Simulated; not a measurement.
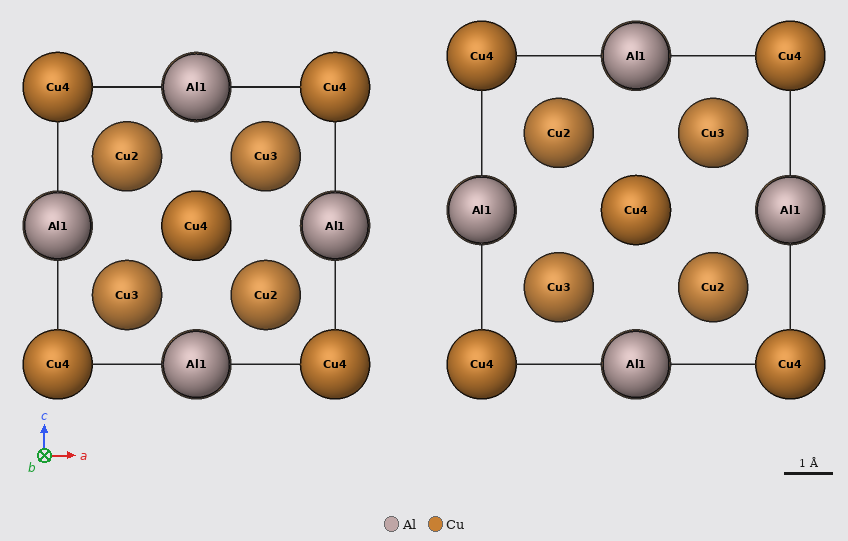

Two geometries of solid AlCu$_{3}$ (a generated structure, set up in Fm-3m) (coarse preliminary run), drawn at one scale. One is the start of a relaxation, the other its converged end. The picture is a spheres-only view of the conventional cell (4 times the calculation's cell), seen along the b axis. Lengths and directions refer to the drawn axes.

All numbers below come from DFT PBE, scalar-relativistic, plane waves, PAW. Set-up: plane-wave cutoff 420 eV; k-point mesh 4 × 4 × 4; occupations gaussian; smearing width 0.1 eV; no spin polarisation; cell and atoms relaxed; force threshold 0.04 eV/Å; at most 70 steps.

**Which of the two is the end point?**

The left one is the relaxed one. The atoms keep their places relative to the cell (all moves are under 0.005 Å). The volume changes by −27.4 %, with a = b = c 6.518 → 5.858 Å (−10.1 %). Among the contacts that change: Al1–Cu2 2.823 → 2.537 Å, Cu2–Cu4 2.823 → 2.537 Å. The space group stays Fm-3m (No. 225). Over 4 accepted moves (5 points after the start) the energy falls by 1.599 eV per cell of the calculation. All forces vanish by symmetry, so only the cell relaxes. The pressure goes from −19.72 to −0.02 GPa. At 1 point the geometry stayed and the basis and grid were re-selected for the new cell (energy shift of 9.2 meV per cell of the calculation at most each time).

Cost: the PBE cell relaxation behind this (4 atoms in its input) took 18 s (wall time) on one thread of Intel Xeon at 2.5 GHz (Skylake/Cascade Lake), with a peak memory of 0.35 GiB. Launch command: `dft run input.yaml --threads 1 --pin off --max-ram 2560MiB --backend cpu --events-out ev --progress --plain --runs-dir out`. The host was shared, and the program was a development build.
